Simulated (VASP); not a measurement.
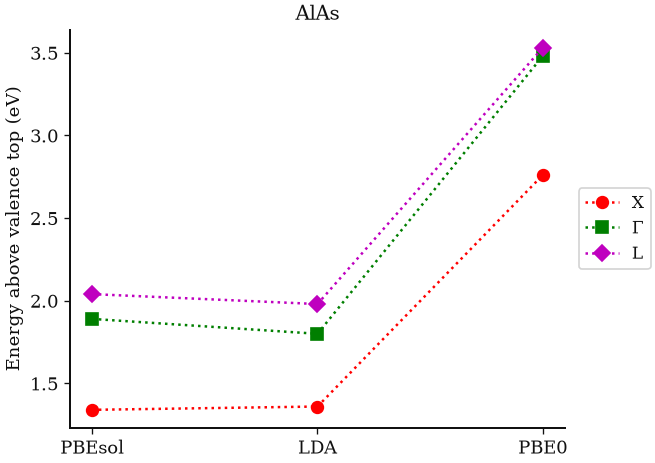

Lowest conduction level at each named k point, counted from the valence-band top at Γ, by several methods on one cell of zincblende AlAs, space group F-43m, 2 atoms in the primitive cell; cubic a = 5.682 Å. All runs are without spin-orbit coupling and carry no moments.

| method | program | X (eV) | Γ (eV) | L (eV) |
| --- | --- | --- | --- | --- |
| PBEsol | VASP | 1.34 | 1.89 | 2.04 |
| LDA | VASP | 1.36 | 1.80 | 1.98 |
| PBE0 | VASP | 2.76 | 3.48 | 3.53 |

> What does HSE06 give? It was run as: HSE06, VASP PAW PBE potentials, release 64 (Al, As), 6×6×6 k mesh, 520 eV cutoff, Gaussian smearing of 0.03 eV (VASP 6.6.1).

Exact exchange opens the gap over the semilocal values shown, the highest of which is 1.36 eV (LDA) at X. HSE06 gives 2.12 eV at X, 2.85 eV at Γ and 2.89 eV at L, which is +0.78 eV from PBEsol at X.

> Does HSE06 shift these levels rigidly from PBEsol?

The shifts are +0.78 eV at X, +0.96 eV at Γ and +0.85 eV at L: a spread of 0.18 eV on a mean of 0.86 eV, so one shift describes them only roughly.

> How do the methods rank at X?

From low to high: PBEsol 1.34, LDA 1.36, HSE06 2.12, PBE0 2.76 eV. Too close to rank are PBEsol against LDA (different potentials and cutoffs).

Settings. PBEsol: VASP PAW PBE potentials, release 64 (Al, As), 10×10×10 k mesh, 600 eV cutoff, Gaussian smearing of 0.03 eV (VASP 6.6.1). LDA: VASP PAW LDA potentials, release 64 (Al, As), 10×10×10 k mesh, 520 eV cutoff, Gaussian smearing of 0.03 eV (VASP 6.6.1). PBE0: VASP PAW PBE potentials, release 64 (Al, As), 6×6×6 k mesh, 520 eV cutoff, Gaussian smearing of 0.03 eV (VASP).

These are four of the 5 methods that were run on this cell. Spin-orbit coupling is left out, which matters for As. PBEsol, HSE06 and PBE0: the PAW data sets were made with another functional. LDA, GGA and most meta-GGA functionals understate gaps. HSE06 and PBE0: the k mesh is thin for exact exchange.

Wall-clock times with 2 atoms in the input: PBEsol cell relaxation, 27 s on one MPI rank; LDA band structure, 49 s on one MPI rank; PBE0 band structure, 5.7 min on 2 MPI ranks; HSE06 band structure, 6 min on 2 MPI ranks. They ran on Intel Xeon Platinum 8259CL (Skylake/Cascade Lake) or Intel Xeon Platinum 8488C (Sapphire Rapids). Launch command of the longest: `mpirun -np 2 vasp_std > vasp.out`. The times give a sense of scale, and aren't a controlled comparison. The hosts were shared with other jobs.
